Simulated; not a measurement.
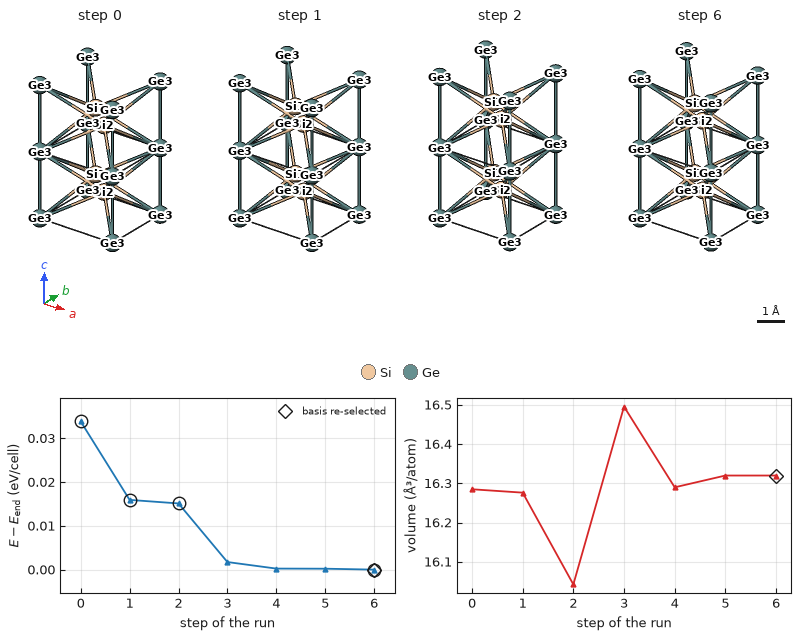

Frames of a relaxation of solid Si$_{2}$Ge (a generated structure, set up in P6/mmm), marked on the history of the run. Style: ball-and-stick. Shown: the cell of the calculation, repeated 1 × 1 × 2 with one cell outlined, slightly off an axis.

Computed with DFT PBE, scalar-relativistic, plane waves, PAW.

The input:
```yaml
crystal:
  lattice:
    - [4.6330632976, 0.0, 0.0]
    - [-2.3165316488, 4.0123505131, 0.0]
    - [0.0, 0.0, 2.6280453047]
  atoms:
    - { symbol: Si, position: [0.3333333333, 0.6666666667, 0.5] }
    - { symbol: Si, position: [0.6666666667, 0.3333333333, 0.5] }
    - { symbol: Ge, position: [0.0, 0.0, 0.0] }
basis:
  ecutwfc: 420
kpoints:
  mp_grid: { grid: [12, 12, 18] }
hamiltonian:
  xc: pbe
scf:
  occupations: { method: gaussian, width: 0.1 }
output:
  forces: true
  stress: true
  eigenvalues: true
relax:
  adjacent_minimum: "off"
  f_tol: 0.01
  max_steps: 80
  cell: { stress_tol: 0.05 }
```

Command:
```bash
dft run input.yaml --threads 1 --pin off --max-ram 2048MiB --backend cpu --events-out ev --progress --plain --runs-dir out
```

Describe the path.

Answer. Over 5 accepted moves (6 points after the start) the energy falls by 33.8 meV per cell of the calculation. All forces vanish by symmetry, so only the cell relaxes. Pressure: 0.42 GPa at the start and 0.01 GPa at the end. At 1 point the geometry stayed and the basis and grid were re-selected for the new cell (energy shift of 0.2 meV per cell of the calculation at most each time). No atom moves by more than 0.005 Å relative to the cell. Cell: a = b 4.633 → 4.537 Å (−2.1 %), c 2.628 → 2.747 Å (+4.5 %). Volume +0.2 %. Among the contacts that change: Ge3–Ge3 2.628 → 2.747 Å, Si1–Ge3 2.980 → 2.957 Å. The space group stays P6/mmm (No. 191). The run took 30 s on 1 thread of Intel(R) Xeon(R) 6975P-C (Granite Rapids), with other jobs on the host, peak memory 0.49 GiB. Energy changes below include the shifts from bases selected anew. From step 0 to 1: energy −17.9 meV per cell of the calculation. From step 1 to 2: volume −1.4 %, energy −0.8 meV per cell of the calculation. From step 2 to 6: volume +1.7 %, energy −15.1 meV per cell of the calculation.

| step | E − E(0), meV/atom | pressure, GPa | volume, Å³/atom | note |
| --- | --- | --- | --- | --- |
| 0 | 0.00 | 0.42 | 16.285 |  |
| 1 | -5.97 | 0.27 | 16.276 |  |
| 2 | -6.24 | 1.55 | 16.042 |  |
| 3 | -10.70 | -0.85 | 16.495 |  |
| 4 | -11.20 | 0.15 | 16.290 |  |
| 5 | -11.21 | 0.00 | 16.320 |  |
| 6 | -11.28 | 0.01 | 16.320 | same geometry, new basis |
